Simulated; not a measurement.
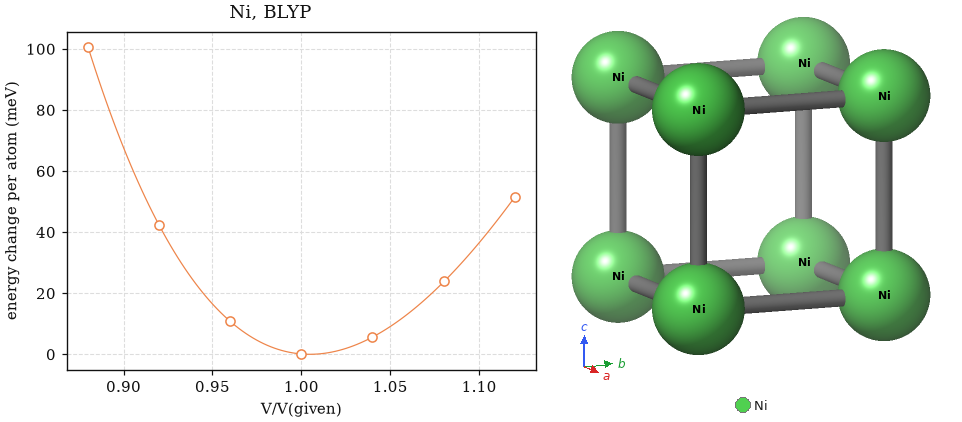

The picture above shows the energy change per atom against V/V(given) for Ni, space group Pm-3m (No. 221). The conventional cell is drawn beside the plot.

Cell as given: a = 3.343 Å, b = 3.343 Å, c = 3.343 Å, α = 60.00°, β = 60.00°, γ = 60.00°; 2 atoms.

Method: plane-wave DFT, scalar-relativistic PAW made under PBE with cores redone for the functional, no dispersion; the given relaxed cell is scaled uniformly, energy at zero smearing counts from the unscaled cell, pressure at the given Fermi-Dirac smearing is positive in compression. Level: BLYP, spin-polarised. The state reached is ferromagnetic.

```tsv
setting	value
wave cutoff	420 eV
smearing width	0.05 eV
k mesh	13×13×13
```

V(given) is 13.21 Å³/atom.

Question: What equilibrium volume and bulk modulus follow from the curve?

Answer: A third-order Birch–Murnaghan fit gives V0 = 13.28 Å³/atom, B0 = 119 GPa and B′ = 5.4.

Limits of the calculation: search for a lower magnetic state is off.

The computed values:

| V/V(given) | energy change per atom (meV) |
| --- | --- |
| 0.88 | 101 |
| 0.92 | 42 |
| 0.96 | 11 |
| 1.00 | 0 |
| 1.04 | 6 |
| 1.08 | 24 |
| 1.12 | 51 |

Run times: 7 timed runs behind this (BLYP equation of state; inputs of 2 atoms) needed 3.8 to 4.2 s of wall time each (median 3.9 s), on 2 threads of Arm Neoverse V2. The hosts were shared with other jobs. The program was a development build.
